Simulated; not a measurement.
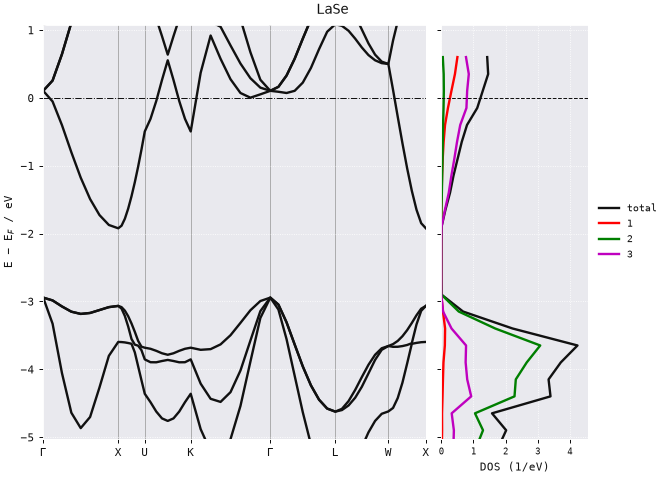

Band structure and density of states. Energies are counted from the Fermi level. The path runs straight from each named point to the next. The partial curves are projected on Löwdin-orthogonalised atomic shells.

System: LaSe, space group Fm-3m, 2 atoms in the cell, a structure borrowed from another compound.

Computed with an electronic-structure code: DFT with PBE, PAW plane waves, no spin polarisation, 10×10×10 k mesh, 420 eV cutoff.

**The numbered curves are projections. Which is which? The candidates: La 4f, La 5d, Se 4p.**

1 is La 4f; 2 is Se 4p; 3 is La 5d.

**Is there a gap at the Fermi level?**

A metal: 1 band crosses the Fermi level along this path.

The structure was built from a prototype or by substitution, so it need not be a known phase. The cell is at 7 GPa in this functional.

Time and hardware: the run behind this (2 atoms in its input) took 9.8 s of wall time on one thread (processor not recorded). The program was a development build.
